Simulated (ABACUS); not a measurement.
**Geometry relaxation, with input and output: CuO (part 1 of 5)**

- system: CuO (F-43m, 2 atoms in the cell)
- method: Kohn-Sham DFT of a periodic cell, PBE, PseudoDojo NC SR 0.4.1 PBE standard, no spin polarisation (ABACUS 3.10.1)

The structure was built on a prototype by a generator; it need not be a known phase. It belongs to a series of runs on one base structure; here: pressure_kbar = 50.

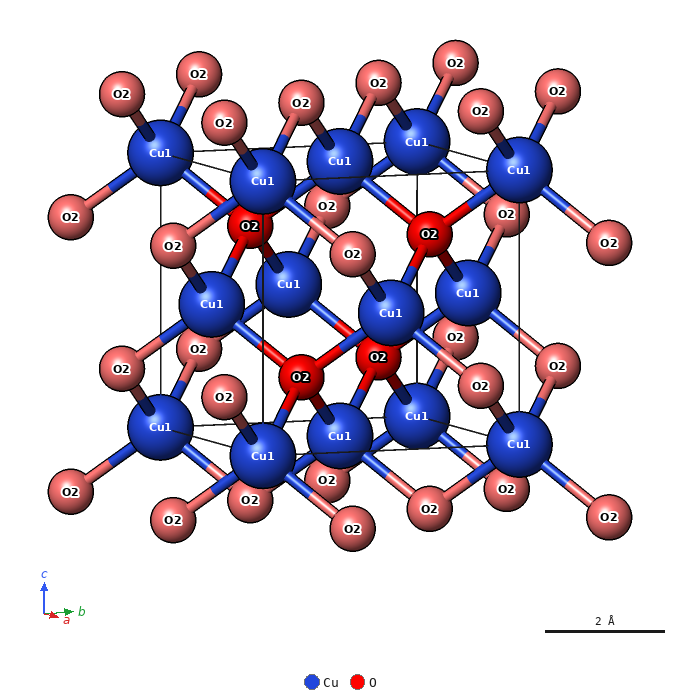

*The input geometry (ball-and-stick view of the cell 4 times as large as that of the calculation, set on its symmetry axes, seen slightly off an axis; neighbours outside the cell are drawn fainter; atoms are numbered from 1 in the order of the input).*

## Key numbers

```json
{"quantity": "outcome", "value": "converged"}
{"quantity": "space group (tolerance 0.01 Å)", "value": "F-43m (216)"}
{"quantity": "electrons treated", "value": "25"}
{"quantity": "free energy", "value": "−5608.1343 eV"}
{"quantity": "Fermi energy", "value": "10.526 eV"}
{"quantity": "pressure", "value": "4.98 GPa"}
{"quantity": "final volume", "value": "22.52 Å³"}
{"quantity": "largest force (length of the vector) at the end", "value": "under 0.001 eV/Å"}
{"quantity": "final cell", "value": "a = 3.170 Å, b = 3.170 Å, c = 3.170 Å, α = 60.00°, β = 60.00°, γ = 60.00°"}
{"quantity": "hardware", "value": "4 threads of Intel Xeon @ 2.50GHz (Skylake/Cascade Lake), 12 GiB of memory available, shared host"}
{"quantity": "wall time", "value": "75 s (CPU time 5 min)"}
{"quantity": "peak memory", "value": "0.44 GiB"}
```

## Notes

Points of doubt noted for this run: home made orbitals. The run has no spin polarisation, so a magnetic state may lie lower.

## Input file
```
INPUT_PARAMETERS
suffix              CuO
calculation         cell-relax
basis_type          lcao
pseudo_dir          ./
orbital_dir         ./
symmetry            1
dft_functional      pbe
ecutwfc             100
pseudo_rcut         7
nspin               1
nbands              17
ks_solver           genelpa
smearing_method     fd
smearing_sigma      0.00367493
scf_thr             1e-07
scf_nmax            100
mixing_type         broyden
mixing_beta         0.7
cal_force           1
cal_stress          1
out_mul             1
relax_nmax          60
force_thr_ev        0.005
relax_method        cg
out_stru            1
stress_thr          1
press1              50
press2              50
press3              50
```

## File STRU
```
ATOMIC_SPECIES
Cu 63.5460 Cu.upf
O 15.9990 O.upf

NUMERICAL_ORBITAL
Cu_confined-atom_7au_3s2p2d1f.orb
O_confined-atom_6au_2s2p1d.orb

LATTICE_CONSTANT
1.8897261246

LATTICE_VECTORS
0.0000000000 2.3272527300 2.3272527300
2.3272527300 0.0000000000 2.3272527300
2.3272527300 2.3272527300 0.0000000000

ATOMIC_POSITIONS
Direct

Cu
0.0
1
0.0000000000 0.0000000000 0.0000000000 1 1 1

O
0.0
1
0.2500000000 0.2500000000 0.2500000000 1 1 1
```

## File KPT
```
K_POINTS
0
Gamma
7 7 7 0 0 0
```

Command:
```bash
OMP_NUM_THREADS=1 mpirun -np 4 abacus > log
```

## The program's output
```
ABACUS v3.10.1

               Atomic-orbital Based Ab-initio Computation at UStc

 ------------------------------------------------------------------------------------

 READING GENERAL INFORMATION
                           global_out_dir = OUT.CuO/
                           global_in_card = INPUT
                               pseudo_dir = ./
                              orbital_dir = ./
                                    DSIZE = 4
                                    GSIZE = 1

 READING UNITCELL INFORMATION
                                    ntype = 2
                  lattice constant (Bohr) = 1.88973
              lattice constant (Angstrom) = 1

 READING ATOM TYPE 1
                               atom label = Cu
                      L=0, number of zeta = 3
                      L=1, number of zeta = 2
                      L=2, number of zeta = 2
                      L=3, number of zeta = 1
             number of atom for this type = 1

 READING ATOM TYPE 2
                               atom label = O
                      L=0, number of zeta = 2
                      L=1, number of zeta = 2
                      L=2, number of zeta = 1
             number of atom for this type = 1

                        TOTAL ATOM NUMBER = 2
DIRECT COORDINATES
    atom                   x                   y                   z     mag                  vx                  vy                  vz
taud_Cu1            0.0000000000        0.0000000000        0.0000000000  0.0000        0.0000000000        0.0000000000        0.0000000000
taud_O1            0.2500000000        0.2500000000        0.2500000000  0.0000        0.0000000000        0.0000000000        0.0000000000

                          Volume (Bohr^3) = 170.121
                             Volume (A^3) = 25.2093

 Lattice vectors: (Cartesian coordinate: in unit of a_0)
                   +0            +2.32725            +2.32725
             +2.32725                  +0            +2.32725
             +2.32725            +2.32725                  +0
 Reciprocal vectors: (Cartesian coordinate: in unit of 2 pi/a_0)
            -0.214846           +0.214846           +0.214846
            +0.214846           -0.214846           +0.214846
            +0.214846           +0.214846           -0.214846
 The esolver type has been set to : ksdft_lcao

                PAO radial cut off (Bohr) = 7

 Read in pseudopotential file is Cu.upf
                     pseudopotential type = NC
          exchange-correlation functional = PBE
                 nonlocal core correction = 1
                        valence electrons = 19
                                     lmax = 2
                           number of zeta = 4
                     number of projectors = 6
                           L of projector = 0
                           L of projector = 0
                           L of projector = 1
                           L of projector = 1
                           L of projector = 2
                           L of projector = 2
                PAO radial cut off (Bohr) = 7

 Read in pseudopotential file is O.upf
                     pseudopotential type = NC
          exchange-correlation functional = PBE
                 nonlocal core correction = 1
                        valence electrons = 6
                                     lmax = 2
                           number of zeta = 2
                     number of projectors = 5
                           L of projector = 0
                           L of projector = 0
                           L of projector = 1
                           L of projector = 1
                           L of projector = 2
     initial pseudo atomic orbital number = 14

 SETUP THE ELECTRONS NUMBER
            electron number of element Cu = 19
      total electron number of element Cu = 19
             electron number of element O = 6
       total electron number of element O = 6
            AUTOSET number of electrons:  = 25
                           occupied bands = 13
                                   NLOCAL = 39
                                   NBANDS = 17
                                   NBANDS = 17
                                   NLOCAL = 39

%%%%%%%%%%%%%%%%%%%%%%%%%%%%%%%%%%%%%%%%%%%%%%%%%%%%%%%%%%%%%%%%%%%%%%%%%%%%%%%%%%%%%%%%%%%%%%%%%%%%%%%%%%
 Warning: the number of valence electrons in pseudopotential > 11 for Cu: [Ar] 3d10 4s1
 Pseudopotentials with additional electrons can yield (more) accurate outcomes, but may be less efficient.
 If you're confident that your chosen pseudopotential is appropriate, you can safely ignore this warning.
%%%%%%%%%%%%%%%%%%%%%%%%%%%%%%%%%%%%%%%%%%%%%%%%%%%%%%%%%%%%%%%%%%%%%%%%%%%%%%%%%%%%%%%%%%%%%%%%%%%%%%%%%%

 SETUP THE PLANE WAVE BASIS
 energy cutoff for charge/potential (unit:Ry) = 400
            fft grid for charge/potential = [ 40, 40, 40 ]
                        fft grid division = [ 5, 5, 5 ]
        big fft grid for charge/potential = [ 8, 8, 8 ]
                                     nbxx = 128
                                     nrxx = 16000

 SETUP PLANE WAVES FOR CHARGE/POTENTIAL
                    number of plane waves = 22995
                         number of sticks = 1069

 PARALLEL PW FOR CHARGE/POTENTIAL
     PROC   COLUMNS(POT)             PW
        1            268           5750
        2            267           5748
        3            267           5748
        4            267           5749
 --------------- sum -------------------
        4           1069          22995
                            number of |g| = 262
                                  max |g| = 36.0037
                                  min |g| = 0

----------- Double Check Mixing Parameters Begin ------------
mixing_type: broyden
mixing_beta: 0.7
mixing_gg0: 1
mixing_gg0_min: 0.1
mixing_ndim: 8
----------- Double Check Mixing Parameters End ------------

 LATTICE VECTORS: (CARTESIAN COORDINATE: IN UNIT OF A0)
                   +0            +2.32725            +2.32725
             +2.32725                  +0            +2.32725
             +2.32725            +2.32725                  +0
                       right hand lattice = 1
                                   NORM_A = 3.29123
                                   NORM_B = 3.29123
                                   NORM_C = 3.29123
                           ALPHA (DEGREE) = 60
                           BETA  (DEGREE) = 60
                           GAMMA (DEGREE) = 60

 The lattice vectors have been changed (STRU_SIMPLE.cif)

(for optimal symmetric configuration:)
                             BRAVAIS TYPE = 3
                     BRAVAIS LATTICE NAME = 03. Cubic F (face-centered)
                                    ibrav = 3
                                    IBRAV = 3
                                  BRAVAIS = FACE CENTERED CUBIC
                       LATTICE CONSTANT A = 4.65451
Original cell was already a primitive cell.
                        ROTATION MATRICES = 48
              PURE POINT GROUP OPERATIONS = 24
                   SPACE GROUP OPERATIONS = 24
                                       C2 = 3
                                       C3 = 8
                                       C4 = 0
                                       C6 = 0
                                       S1 = 6
                                       S3 = 0
                                       S4 = 6
                                       S6 = 0
                              POINT GROUP = T_d
                                       C2 = 3
                                       C3 = 8
                                       C4 = 0
                                       C6 = 0
                                       S1 = 6
                                       S3 = 0
                                       S4 = 6
                                       S6 = 0
               POINT GROUP IN SPACE GROUP = T_d

 SETUP K-POINTS
                                    nspin = 1
                   Input type of k points = Monkhorst-Pack(Gamma)
                                   nkstot = 343
                       right hand lattice = 1
(for reciprocal lattice: )
                             BRAVAIS TYPE = 2
                     BRAVAIS LATTICE NAME = 02. Cubic I (body-centered)
                                    ibrav = 2
                       right hand lattice = 1
(for k-lattice: )
                             BRAVAIS TYPE = 2
                     BRAVAIS LATTICE NAME = 02. Cubic I (body-centered)
                                    ibrav = 2
                       right hand lattice = 1
                        ROTATION MATRICES = 48
                               nkstot_ibz = 20
K-POINTS REDUCTION ACCORDING TO SYMMETRY
     IBZ    DIRECT_X    DIRECT_Y    DIRECT_Z  WEIGHT  ibz2bz
       1  0.00000000  0.00000000  0.00000000  0.0029       0
       2  0.14285714  0.14285714  0.14285714  0.0233       1
       3  0.28571429  0.28571429  0.28571429  0.0233       2
       4  0.42857143  0.42857143  0.42857143  0.0233       3
       5  0.14285714  0.14285714  0.00000000  0.0175       8
       6  0.28571429  0.14285714  0.28571429  0.0700       9
       7  0.42857143  0.28571429  0.42857143  0.0700      10
       8 -0.42857143  0.42857143  0.42857143  0.0700      11
       9  0.42857143  0.28571429  0.28571429  0.0700      12
      10  0.28571429  0.14285714  0.14285714  0.0350      13
      11  0.28571429  0.28571429  0.00000000  0.0175      16
      12  0.42857143  0.42857143  0.14285714  0.0700      17
      13 -0.28571429  0.42857143  0.42857143  0.0700      18
      14 -0.42857143  0.28571429  0.28571429  0.0350      19
      15  0.42857143  0.42857143  0.00000000  0.0175      24
      16 -0.14285714  0.42857143  0.42857143  0.0350      25
      17  0.42857143  0.28571429  0.14285714  0.0700      66
      18 -0.42857143  0.42857143  0.28571429  0.1399      67
      19 -0.42857143  0.42857143  0.14285714  0.0700      74
      20 -0.28571429  0.42857143  0.28571429  0.0700      75

                               nkstot now = 20
[... K-POINTS DIRECT COORDINATES: 20 rows ...]

           k-point number in this process = 20
       minimum distributed K point number = 20
[... stars of the k points ...]

[... K-POINTS CARTESIAN COORDINATES: 20 rows ...]

[... K-POINTS DIRECT COORDINATES: 20 rows ...]

 SETUP PLANE WAVES FOR WAVE FUNCTIONS
     energy cutoff for wavefunc (unit:Ry) = 100
              fft grid for wave functions = [ 40, 40, 40 ]
                    number of plane waves = 3839
                         number of sticks = 313

 PARALLEL PW FOR WAVE FUNCTIONS
     PROC   COLUMNS(POT)             PW
        1             78            959
        2             78            959
        3             79            963
        4             78            958
 --------------- sum -------------------
        4            313           3839

 SET NONLOCAL PSEUDOPOTENTIAL PROJECTORS
 SET NONLOCAL PSEUDOPOTENTIAL PROJECTORS
 max number of nonlocal projetors among all species is 6

 -------------------------------------------
 STEP OF RELAXATION : 1
 -------------------------------------------

 SETUP SEARCHING RADIUS FOR PROGRAM TO SEARCH ADJACENT ATOMS
                  longest orb rcut (Bohr) = 7
   longest nonlocal projector rcut (Bohr) = 1.78
                     search radius (Bohr) = 17.6
              searching radius is (Bohr)) = 17.6
         searching radius unit is (Bohr)) = 1.89
                         PeriodicBoundary = 1
                        Radius(unit:lat0) = 9.29
                                   glayer = [ 5, 5, 5 ]
                             glayer_minus = [ 4, 4, 4 ]

Find the coordinate range of the input atom(unit:lat0).
                                  min_tau = [ -18.6, -18.6, -18.6 ]
                                  max_tau = [ 19.8, 19.8, 19.8 ]
                                BoxNumber = [ 9, 9, 9 ]

 SETUP EXTENDED REAL SPACE GRID FOR GRID INTEGRATION
                          real space grid = [ 40, 40, 40 ]
                 big cell numbers in grid = [ 8, 8, 8 ]
             meshcell numbers in big cell = [ 5, 5, 5 ]
                        extended fft grid = [ 12, 12, 12 ]
                dimension of extened grid = [ 33, 33, 33 ]
                            UnitCellTotal = 125
              Atom number in sub-FFT-grid = 2
    Local orbitals number in sub-FFT-grid = 39
                                ParaV.nnr = 29598
                                 init_chg = atomic

 LCAO ALGORITHM --------------- ION=   1  ELEC=   1--------------------------------

 Density error is 0.0916437831499
----------------------------------------------------------
     Energy           Rydberg                 eV
----------------------------------------------------------
 E_KohnSham     -411.5554344190      -5599.4989509641
 E_Harris       -425.1898752510      -5785.0050353228
 E_Fermi        0.7625276190         10.3747205001
----------------------------------------------------------

 LCAO ALGORITHM --------------- ION=   1  ELEC=   2--------------------------------

 Density error is 0.131108830132
----------------------------------------------------------
     Energy           Rydberg                 eV
----------------------------------------------------------
 E_KohnSham     -411.8756925369      -5603.8562861979
 E_Harris       -392.8538300898      -5345.0505703450
 E_Fermi        0.7155361678         9.7353690068
----------------------------------------------------------

 LCAO ALGORITHM --------------- ION=   1  ELEC=   3--------------------------------

 Density error is 0.0263413023785
----------------------------------------------------------
     Energy           Rydberg                 eV
```
